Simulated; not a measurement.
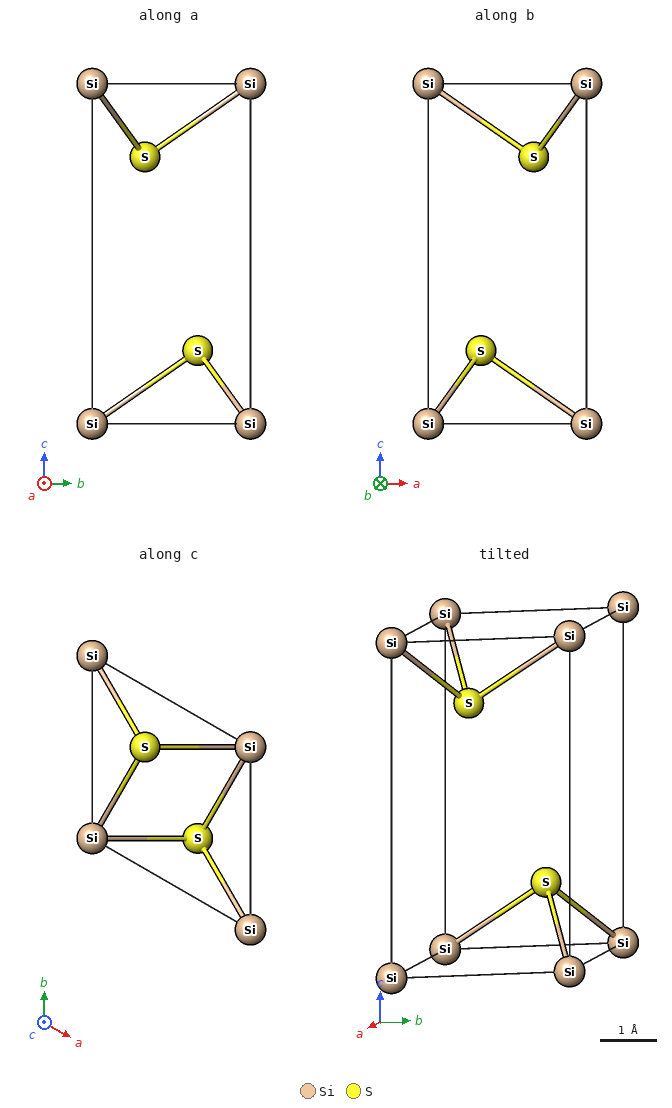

Structure drawing (ball-and-stick), viewed along the a axis, along the b axis, along the c axis and slightly off an axis. Lines trace the edges of the conventional unit cell.

Lattice parameters: a = 3.2811 Å, b = 3.2811 Å, c = 6.1100 Å, α = 90.000°, β = 90.000°, γ = 120.000°.

Transcribe the picture into a CIF in P1 with every atom of the cell, with free fractional coordinates to two decimals.

```cif
data_structure
_symmetry_space_group_name_H-M 'P 1'
_symmetry_Int_Tables_number 1
_cell_length_a 3.2811
_cell_length_b 3.2811
_cell_length_c 6.1100
_cell_angle_alpha 90.000
_cell_angle_beta 90.000
_cell_angle_gamma 120.000
_cell_volume 56.97
loop_
_atom_site_label
_atom_site_type_symbol
_atom_site_fract_x
_atom_site_fract_y
_atom_site_fract_z
_atom_site_occupancy
Si1 Si 0.00 0.00 0.00 1
S1 S 0.3333 0.6667 0.22 1
S2 S 0.6667 0.3333 0.78 1
```

Its origin is a structure type filled with these elements by a generator (whether the compound takes this form wasn't checked). The cell was then strained or its atoms displaced on purpose. A calculation with the program used it as input.

Run time: the r2SCAN single point behind this (3 atoms in its input) took 2.4 s of wall time on 4 threads (processor not recorded). Command: `dft run input.yaml --threads 4 --pin off --max-ram 3686MiB --backend cpu --events-out ev --progress --plain --runs-dir out`. The program was a development build.
